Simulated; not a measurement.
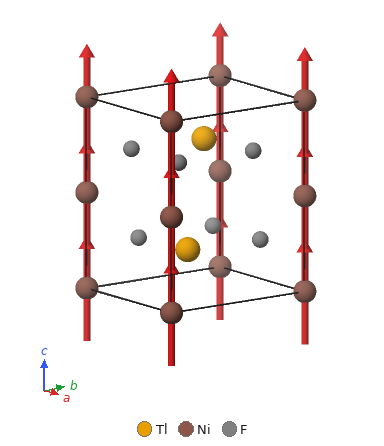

This spheres-only model is shown slightly off an axis. The simulation cell is drawn as a box. Arrows are the site magnetic moments above 0.25 μB (those induced on non-metal atoms are left out); longer means larger, and red and blue are up and down (without spin-orbit coupling the axis itself is arbitrary).

This is the state reached for TlNiF₃. Computational set-up: DFT PBE, scalar-relativistic, plane waves, PAW, plane-wave cutoff 420 eV, k-grid 6×6×6, Gaussian smearing of 0.02 eV, collinear spins.

### Classify the order and state the moments.

Ferromagnetic (within this cell). Site moments: 2 Ni +1.6 μB. The net spin moment of the whole cell is 4.0 μB, including what lies between the atoms and on sites without an arrow.

The model was built from a textbook structure type filled with these elements (whether it is the usual form wasn't checked). The final geometry of a relaxation with DFT PBE, scalar-relativistic, plane waves, PAW is shown.

Run time: the PBE cell relaxation behind this (10 atoms in its input) took 5 min of wall time on one thread of Arm Neoverse V2, with a peak memory of 0.79 GiB. The host was shared with other jobs. The program was a development build.
